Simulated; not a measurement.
# Calculations on S33Pb31

**1. Relaxation**

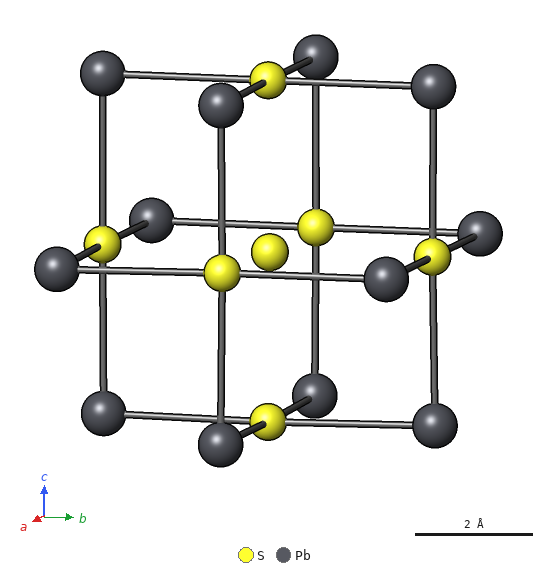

A defect cell of composition S33Pb31 (cell charge +1), before the relaxation. Style: ball-and-stick. Shown: the atoms within 5.0 Å of the atom that moves most (axes of the cell of the calculation (origin shifted)), slightly off an axis.

Computed with an electronic-structure code, DFT, PBEsol, PAW, plane waves.

Settings: plane-wave cutoff 420 eV; k-point mesh 1 × 1 × 1; mesh shifted by (0.25, 0.25, 0.25); collinear spin; atoms relaxed in a fixed cell; force threshold 0.03 eV/Å; at most 80 steps.

```xyz
64
Lattice="11.8000 0.0000 0.0000 0.0000 11.8000 0.0000 0.0000 0.0000 11.8000" Properties=species:S:1:pos:R:3 pbc="T T T"
S     2.9516   11.7953   11.7893
S     2.9523    0.0178    5.8853
S     2.9417    5.9095   11.7842
S     2.9787    5.9128    5.8959
S     8.8139   11.7998   11.7832
S     8.8850   11.7874    5.8925
S     8.8805    5.8825   11.7831
S     8.8457    5.9241    5.9251
S    11.7779    2.9489    0.0135
S    11.7932    2.9345    5.9257
S     0.0308    8.8955   11.7723
S    11.7881    8.8258    5.8873
S     5.9023    2.9511    0.0071
S     5.8998    2.9312    5.8915
S     5.8998    8.8646   11.7892
S     5.9011    8.8421    5.9137
S    11.7941    0.0309    2.9325
S    11.7850   11.7576    8.8217
S    11.7962    5.8790    2.9124
S    11.7846    5.9015    8.8319
S     5.9537    0.0091    2.9207
S     5.9489   11.7715    8.8425
S     5.9225    5.9034    2.9236
S     5.9096    5.9013    8.8667
S     5.9128    5.9313    5.8772
S     2.9546    2.9277    2.9747
S     2.9610    2.9458    8.9053
S     2.9208    8.8068    2.9562
S     2.9932    8.8425    8.8739
S     8.8612    2.9362    2.9830
S     8.8128    2.9665    8.8730
S     8.8683    8.8347    2.9526
S     8.8539    8.8351    8.8494
Pb    0.0295   11.7997    0.0072
Pb    0.0270    0.0230    5.8924
Pb    0.0082    5.8835    0.0107
Pb   11.7924    5.8952    5.8855
Pb    5.8889   11.7634    0.0111
Pb    5.8787    0.0135    5.8860
Pb    5.9204    5.9032   11.7886
Pb    2.9759    2.9492    0.0108
Pb    2.9440    2.9576    5.8926
Pb    2.9788    8.8164   11.7909
Pb    2.9524    8.8436    5.8990
Pb    8.8209    2.9466    0.0052
Pb    8.8411    2.9609    5.8693
Pb    8.8723    8.8823    0.0081
Pb    8.7809    8.8441    5.9229
Pb    2.9600   11.7932    2.9481
Pb    2.8976    0.0094    8.8568
Pb    2.9821    5.8910    2.9648
Pb    2.9475    5.8999    8.8534
Pb    8.8557    0.0190    2.9867
Pb    8.8593   11.7980    8.8480
Pb    8.8526    5.8967    2.9383
Pb    8.8595    5.9069    8.8412
Pb    0.0269    2.9485    2.9746
Pb   11.7769    2.9701    8.8641
Pb   11.7688    8.8298    2.9545
Pb    0.0129    8.8688    8.8542
Pb    5.8859    2.9460    2.9464
Pb    5.9239    2.9401    8.8664
Pb    5.8923    8.8846    2.9742
Pb    5.8770    8.8527    8.8695
```

### Where does the relaxation end?

The energy falls by 1.881 eV per cell of the calculation in 12 accepted moves (13 points after the start). Largest force component: 0.21 eV/Å at the start, 0.026 eV/Å at the end. The line search rejected the trial step at point 6 of the run, counted from 0. S25 moves most: 0.65 Å along [−1 1 0]. By element the largest moves are S 0.65 Å, Pb 0.24 Å. The cell stays as it was. Near-neighbour distances that change, for instance: S4–S25 2.934 → 2.065 Å, S16–S25 2.911 → 2.066 Å, S8–S25 2.933 → 3.637 Å, S16–Pb48 2.880 → 3.167 Å. New near contacts form, among them: S16–S25 (2.91 → 2.07 Å), S4–S25 (2.93 → 2.07 Å). Among the angles between lasting bonds that change: Pb51–S4–Pb52 179.1° → 164.2°.

History of the run:

```
step  E − E(0), meV/atom  largest force component, eV/Å      note
   0                0.00                         0.2143          
   1               -1.23                         0.2407          
   2               -3.15                         0.3194          
   3               -4.52                         0.4102          
   4               -9.43                         1.1370          
   5              -17.25                         0.7409          
   6               -8.35                         7.5480  rejected
   7              -20.15                         0.4962          
   8              -22.44                         0.6989          
   9              -25.91                         0.6403          
  10              -28.97                         0.3261          
  11              -29.35                         0.0658          
  12              -29.37                         0.0391          
  13              -29.39                         0.0258
```

After the run, drawn alike:

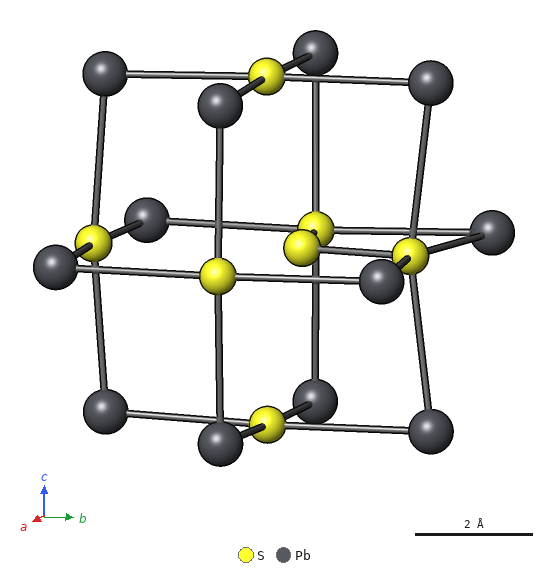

Limits of the set-up: the cell is charged, on a uniform background, and energies carry no finite-size correction.

**2. Relaxation**

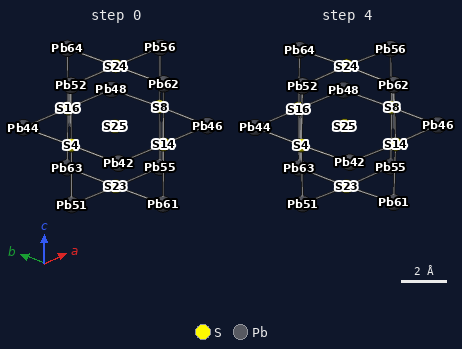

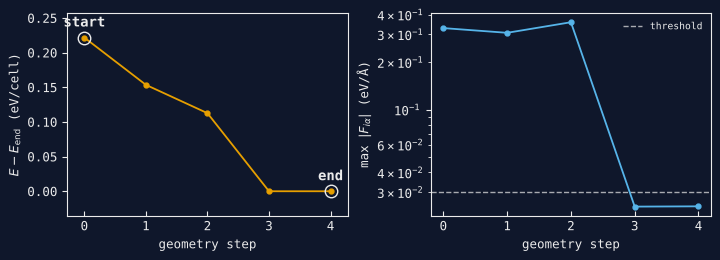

First and last geometry of a relaxation of a defect cell of composition S33Pb31 (cell charge −1), with the history of the run. Style: ball-and-stick. Shown: the atoms within 5.0 Å of the atom that moves most (axes of the cell of the calculation), from a free direction.

Computed with DFT, PBEsol, PAW, plane waves. Set-up: plane-wave cutoff 420 eV; k-point mesh 1 × 1 × 1; mesh shifted by (0.25, 0.25, 0.25); collinear spin; atoms relaxed in a fixed cell; force threshold 0.03 eV/Å; at most 80 steps.

Q: Did the run converge, and what did it change?

A: It converged. S25 moves most: 0.088 Å roughly along +b. Largest moves by element: S 0.088 Å, Pb 0.086 Å. The lattice vectors keep their values. Near-neighbour distances that change, for instance: S8–Pb55 2.987 → 2.911 Å, S14–Pb62 2.975 → 2.910 Å, S14–Pb42 2.956 → 2.906 Å, S14–Pb61 2.945 → 2.904 Å. Over 4 geometry steps the energy falls by 0.222 eV per cell of the calculation. The largest force component goes from 0.33 to 0.024 eV/Å. The run took 5.6 s on 1 × NVIDIA GB200 with 8 threads of Arm Neoverse-V2, peak memory 2.1 GiB.

| step | E − E(0), meV/atom | largest force component, eV/Å |
| --- | --- | --- |
| 0 | 0.00 | 0.3291 |
| 1 | -1.07 | 0.3072 |
| 2 | -1.70 | 0.3585 |
| 3 | -3.47 | 0.0243 |
| 4 | -3.47 | 0.0244 |

Limits of the set-up: the cell is charged, on a uniform background, and energies carry no finite-size correction.

**3. Defect**

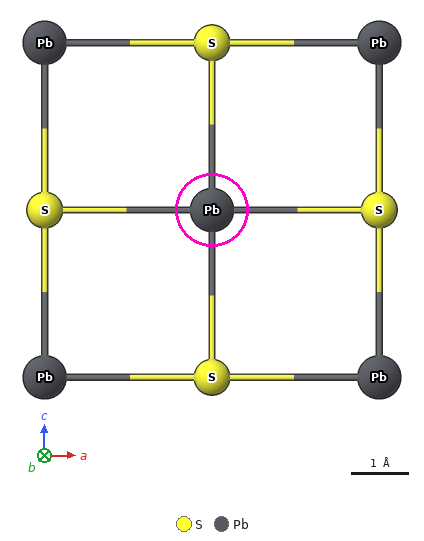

Perfect PbS. Style: ball-and-stick. Shown: the atoms within 5.4 Å of one point, in a slice 3.4 Å thick across the line of sight, along the b axis.

Computed with DFT, PBEsol, PAW, plane waves. Set-up: plane-wave cutoff 420 eV; k-point mesh 1 × 1 × 1; mesh shifted by (0.25, 0.25, 0.25); collinear spin. Fermi-Dirac smearing of 0.01 eV. A uniform background neutralises the charged cell. The axes drawn are those of the host's conventional cell.

A lead atom is replaced by sulfur at the ringed place, in charge state +1. The supercell has 64 sites, and the atoms are relaxed at the host's cell.

Predict the relaxed surroundings of the defect.

Answer. In the host the Pb atom has 6 S at 2.95 Å; the S atom ends with 2 S at 2.07 Å. Of the host's atoms, a sulfur atom moves furthest from its site, by 0.46 Å. The S atom itself moves about 0.67 Å from where it was put, the exact value depending on how a shift of the host is counted. The cell's net moment is 1.00 μB.

The relaxed defect, seen from the same direction:

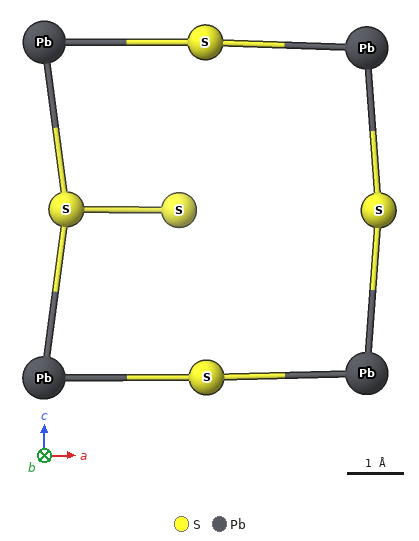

Limits of the set-up: the cell is charged, on a uniform background, and energies carry no finite-size correction.

**4. Defect**

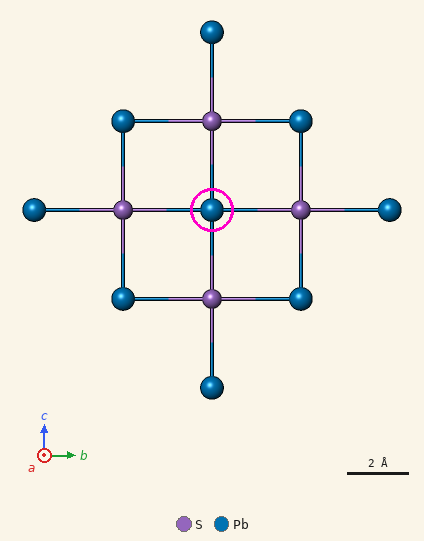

Perfect PbS. A ball-and-stick model of the atoms within 6.0 Å of one point, in a slice 3.4 Å thick across the line of sight, seen along the a axis.

Theory: DFT, PBEsol, PAW, plane waves. Set-up: plane-wave cutoff 420 eV; k-point mesh 1 × 1 × 1; mesh shifted by (0.25, 0.25, 0.25); no spin polarisation. Fermi-Dirac smearing of 0.01 eV. The axes drawn are those of the host's conventional cell.

A lead atom is replaced by sulfur at the ringed place, in charge state 0. The supercell has 64 sites, and the atoms are relaxed at the host's cell.

> Predict the relaxed surroundings of the defect.

In the host the Pb atom has 6 S at 2.95 Å; the S atom ends with 2 S at 2.10 to 2.11 Å. Of the host's atoms, a sulfur atom moves furthest from its site, by 0.38 Å. The S atom itself moves about 1.05 Å from where it was put, the exact value depending on how a shift of the host is counted.

The relaxed defect, seen from the same direction:

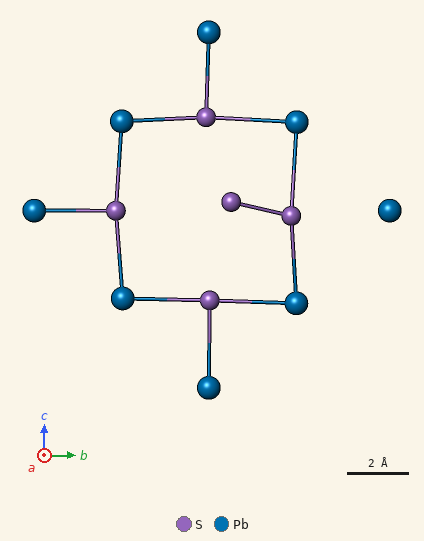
